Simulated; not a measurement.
# Single-point calculation of MgO

System: MgO (Fm-3m, 2 atoms in the cell).
Method: DFT, PBE, PAW with the program's default frozen-core files, scalar-relativistic, no spin polarisation.

Its volume is 0.70 times that of the source entry. It belongs to a series of runs on one base structure; here: volume scaled by 0.7, to set the pressure.

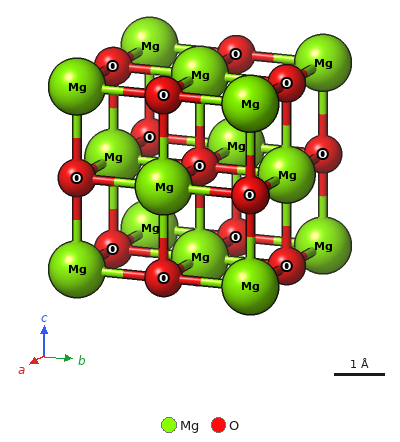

The structure (ball-and-stick view of the cell 4 times as large as that of the calculation, set on its symmetry axes, seen slightly off an axis). Near neighbours in the crystal (not all of them lie inside the picture): Mg has 6 O at 1.89 Å; O has 6 Mg at 1.89 Å.

Key numbers

| quantity | value |
| --- | --- |
| outcome | converged |
| space group (tolerance 0.01 Å) | Fm-3m (225) |
| electrons treated | 16 |
| free energy | −2492.6695 eV |
| Fermi energy | 17.448 eV |
| gap on the k-point mesh | 8.62 eV |
| pressure | 110.67 GPa |
| largest force (length of the vector) | under 0.001 eV/Å |
| hardware | 1 thread of Intel Xeon @ 2.50GHz (Skylake/Cascade Lake), 64 GiB of memory available, shared host |
| wall time | 1.8 s |
| peak memory | 0.35 GiB |

The cell is under a pressure of 111 GPa at this level, so it is not at its volume of zero pressure.

The input
```yaml
crystal:
  lattice:
    - [0.0, 1.8885213611, 1.8885213611]
    - [1.8885213611, 0.0, 1.8885213611]
    - [1.8885213611, 1.8885213611, 0.0]
  atoms:
    - { symbol: Mg, position: [0.0, 0.0, 0.0] }
    - { symbol: O, position: [0.5, 0.5, 0.5] }
kpoints:
  mp_grid: { grid: [17, 17, 17] }
scf:
  occupations: { method: fermi_dirac, width: 0.1 }
hamiltonian:
  xc: pbe
  pseudopotentials: { kind: paw }
output:
  forces: true
  stress: true
  eigenvalues: true
```

Command:
```bash
dft run input.yaml --threads 1 --pin off --max-ram 3584MiB --backend cpu --events-out ev --progress --plain --runs-dir out
```

What the program printed
```
Engine: dft, x86_64-unknown-linux-gnu
Pseudopotentials: kind: paw
Pseudopotential: Mg, paw, valence charge 10, recommended cutoff 420 eV (normal), Mg.paw
Pseudopotential: O, paw, valence charge 6, recommended cutoff 420 eV (normal), O.paw
Functional definition: PBE
  parameter kappa = 0.804
  parameter beta = 0.06672455060314922
  exchange = pbe_x(kappa = kappa, mu = beta*pi^2/3)
  correlation = pbe_c(beta = beta)
Crystal: 2 atoms, lattice volume = 13.471 Å³
Basis set: ecut = 420 eV, 259 PW (Γ), exchange–correlation on 36×36×36 points (8 copies of the dense FFT grid, shifted against one another)
Bands: 12, of which v1, the nominal top of the filled ones, is band 8 counted from 1 (7 counted from 0)
Symmetry: 48 space group operations
Space group: Fm-3m (ITA 225), of the structure as read, at distance tolerance 2.4e-5 Å
k-points: 165 of 4913
Non-local potential: Mg, projectors of the file, l = 0: 3, l = 1: 2, l = 2: 1
Non-local potential: O, projectors of the file, l = 0: 2, l = 1: 2, l = 2: 1
PAW form: soft (Blöchl's): semilocal exchange-correlation on the pseudo side does not see the compensation charge
PAW one-centre angular grid: Mg, 110 points (default); XC on 64 Gauss nodes
PAW one-centre angular grid: O, 110 points (default); XC on 64 Gauss nodes
Initial density: superposition of atomic densities (neutral atoms: chi_scale 0, normalization atom), corrected by the library's trained network
Initial wavefunctions: pseudopotential atomic-orbital guess
Functional: x = pbe(κ = 0.804, μ = 0.2195149727645171), c = pbe(β = 0.06672455060314922)
SCF iter   1: F=—  HF=-2492.671823 eV  |F-HF|=—  |Δ(HF+E_count)|=         —  Δρ=8.69e-3  dr2=8.17e-3  ethr=1.77e-3  ⟨swp⟩=5.0  Hψ=11327  notcnv=0
preconditioner: auto → none  [insulator: Δε(μ)=8.546 eV  Ē_g=22.612 eV  σ=0.100 eV  W_gap=1.00  n_scr=0 (ndim 8)  ℏωp=28.6 eV  f_vac=0.000  D(μ)=0.00/eV (n_scr^D=0)  ε∞_Penn≈2.6]
SCF iter   2: F=—  HF=-2492.669515 eV  |F-HF|=—  |Δ(HF+E_count)|=   2.31e-3  Δρ=3.01e-3  dr2=5.18e-4  ethr=5.11e-5  ⟨swp⟩=2.3  Hψ=4176  notcnv=0
SCF iter   3: F=—  HF=-2492.669365 eV  |F-HF|=—  |Δ(HF+E_count)|=   1.50e-4  Δρ=7.30e-4  dr2=2.53e-5  ethr=3.24e-6  ⟨swp⟩=2.0  Hψ=2554  notcnv=0
SCF iter   4: F=—  HF=-2492.669467 eV  |F-HF|=—  |Δ(HF+E_count)|=   1.02e-4  Δρ=6.86e-5  dr2=2.46e-7  ethr=1.58e-7  ⟨swp⟩=2.1  Hψ=2943  notcnv=0
iter 5 did not close the SCF: its close was put off for the readings that it lacked (scf_convergence_deferred on its scf_iter line)
SCF iter   5: F=-2492.669467 eV  HF=-2492.669467 eV  |F-HF|=2.17e-8  |Δ(HF+E_count)|=   1.44e-7  Δρ=2.85e-5  dr2=3.87e-8  ethr=1.54e-9  ⟨swp⟩=2.6  Hψ=3449  notcnv=0
SCF iter   6: F=-2492.669467 eV  HF=-2492.669467 eV  |F-HF|=5.61e-10  |Δ(HF+E_count)|=   2.32e-9  Δρ=3.72e-6  dr2=6.21e-10  ethr=2.42e-10  ⟨swp⟩=2.0  Hψ=6857  notcnv=0
SCF 1 converged in 6 iterations: F = -2492.669467 eV  dr2 = 6.21e-10
  greatest PAW one-centre occupation: 1.000 electrons in one spin orbital (limit 2), on the Mg atom at site 0 (counted from 0), in its partial waves of l = 1
```

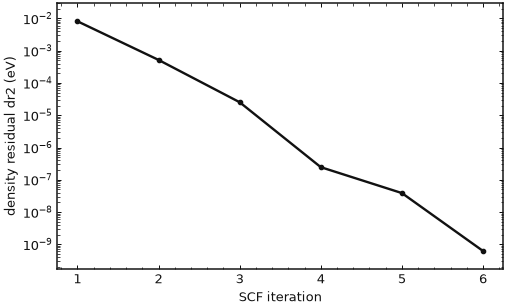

Convergence of the self-consistent field: density residual dr2 against the SCF iteration. The residual falls at every step.

```
SCF converged after 6 iterations
Free energy (F): -2492.669467 eV
Harris-Foulkes:  -2492.669467 eV  (|F-HF|=5.61e-10)
Internal energy: -2492.669467 eV  (E = F + TS)
E sigma→0 (E₀):  -2492.669467 eV
Fermi energy:    17.448000 eV
--- Per-component energies (eV) ---
  E_band       = -214.575883
  E_kinetic    = 267.528731
  E_local      = -1389.428868  (includes V_loc(G=0)·N_el)
  E_nonlocal   = 143.878088
  E_hartree    = 480.961137
  E_xc         = -108.728062
  E_vxc        = -139.624087  (∫ρ·V_xc dr)
  E_paw        = -449.014211  (= ΣΔE_a)
  E_vpaw       = -58.855547  (= ΣTr[D̂ρ^β])
  E_aug_tail   = 0.002667  (compensation charges beyond the density's cutoff)
  E_ewald      = -1437.868948
  E_smearing   = -0.000000  (= −TS)
  E_closure    = 0.000000  (closes the sum)
  Σ components = -2492.669467   (vs F -2492.669467, Δ=0.00e0)
--- Forces (eV/Å), atoms counted from 1 ---
  atom   1  Mg    -0.00000000     0.00000000     0.00000000
  atom   2  O      0.00000000    -0.00000000     0.00000000
  max |Σ_I F_I| component: 1.31e-29 eV/Å
--- Stress (GPa, compression-positive) ---
      110.669773      -0.000000      -0.000000
        0.000000     110.669773      -0.000000
        0.000000       0.000000     110.669773
  P = ⅓ Tr σ = 110.6698 GPa (1106.698 kbar)
--- Band table (eV; the first three rows and the last of 165) ---
  k-point 0: bands = ["-58.4339", "-25.0715", "-25.0715", "-25.0715", "-6.2747", "12.9866", "12.9866", "12.9866", "21.6025", "30.6134", "30.6134", "30.6134"]
  k-point 1: bands = ["-58.4325", "-25.0827", "-25.0724", "-25.0724", "-6.2084", "12.7162", "12.9433", "12.9433", "21.8219", "29.9972", "30.7440", "30.7440"]
  k-point 2: bands = ["-58.4285", "-25.1145", "-25.0747", "-25.0747", "-6.0142", "11.9968", "12.8238", "12.8238", "22.3722", "28.9229", "31.1131", "31.1131"]
  k-point 164: bands = ["-58.3791", "-25.2574", "-25.2384", "-25.1752", "-3.4646", "8.7105", "9.0858", "10.5729", "26.5625", "27.2147", "29.6094", "33.5571"]
```
